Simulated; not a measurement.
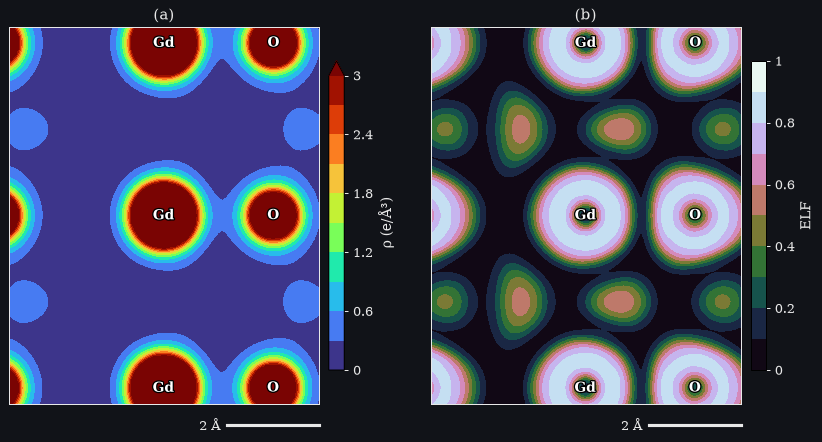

Figure 1: Gd₂O₃. (a) valence pseudo-density; (b) ELF on the (011) plane of the cell of the magnetic structure.

Space group C2/m; a generated structure, not necessarily the stable one; changed on purpose from its base cell (volume × 1.03, shape and atoms relaxed); computed pressure about −4 GPa in this cell; spin-polarised.

All numbers below come from DFT PBE, scalar-relativistic, plane waves, PAW.

Core electrons are frozen (PAW), and the valence fields are smoothed inside the atomic spheres.

Input

```
crystal:
  lattice:
    - [3.7774368607, 0.0, 0.0]
    - [-3.7774368607, 6.538874334, -0.0010461912]
    - [0.0, -0.0009624517, 6.0228759149]
  atoms:
    - { symbol: Gd, position: [0.3334174816, 0.3334174816, 0.2489280848], spin: 7.45 }
    - { symbol: Gd, position: [0.6665825184, 0.1665825184, 0.7510719152], spin: 7.45 }
    - { symbol: O, position: [0.3332169242, 0.3332169242, 0.6451969263] }
    - { symbol: O, position: [0.6667830758, 0.1667830758, 0.3548030737] }
    - { symbol: O, position: [0.0, 1.0, 0.0] }
    - { symbol: Gd, position: [0.3334174816, 0.8334174816, 0.2489280848], spin: -7.45 }
    - { symbol: Gd, position: [0.6665825184, 0.6665825184, 0.7510719152], spin: -7.45 }
    - { symbol: O, position: [0.3332169242, 0.8332169242, 0.6451969263] }
    - { symbol: O, position: [0.6667830758, 0.6667830758, 0.3548030737] }
    - { symbol: O, position: [0.0, 0.5, 0.0] }
basis:
  ecutwfc: 420
kpoints:
  mp_grid: { grid: [6, 3, 4] }
hamiltonian:
  xc: pbe
scf:
  occupations: { method: gaussian, width: 0.02 }
output:
  forces: true
  stress: true
  eigenvalues: true
  populations: true
  write_density: true
  write_potential: true
  elf: true
  volumetric_format: npy
magnetization:
  spin_polarized: true
relax:
  adjacent_minimum: "off"
  f_tol: 0.01
  max_steps: 30
  cell: { stress_tol: 0.1, fix: [volume] }
```

Launched as:

```sh
dft run input.yaml --threads 1 --pin off --max-ram 2560MiB --backend cpu --events-out ev --progress --plain --runs-dir out
```

Below, planes, directions and counts refer to the cell of the magnetic structure (a = 6.06 Å, b = 3.77 Å, c = 6.52 Å, α = 90.00°, β = 90.08°, γ = 90.00°).

The fields are those of the run's last geometry, not of the input's.

> Read the bonding off the picture.

The section cuts through Gd and O sites. Gd–O (2.39 Å): the density is about 0.4 e/Å³ at the midpoint; the ELF peaks at about 0.85 in the valence shell of O, 0.6 Å from its nucleus, and drops to about 0.15 between the two atoms: no shared electron pair shows on this line. Between the atoms the lowest density in this plane is 0.04 e/Å³. The features right at Gd lie inside the PAW spheres, where the map follows smoothed inner orbitals and isn't to be read closely.

> Does the calculation give a band gap?

It is gapped, with a Kohn–Sham gap of 3.1 eV on the k-point mesh (the band edges may lie off the mesh, which would make the gap smaller).

The PBE fixed-volume relaxation behind this (10 atoms in its input) took 7.5 min of wall time on one thread of Intel Xeon at 2.5 GHz (Skylake/Cascade Lake), with a peak memory of 0.82 GiB. The host was shared, and the program was a development build.
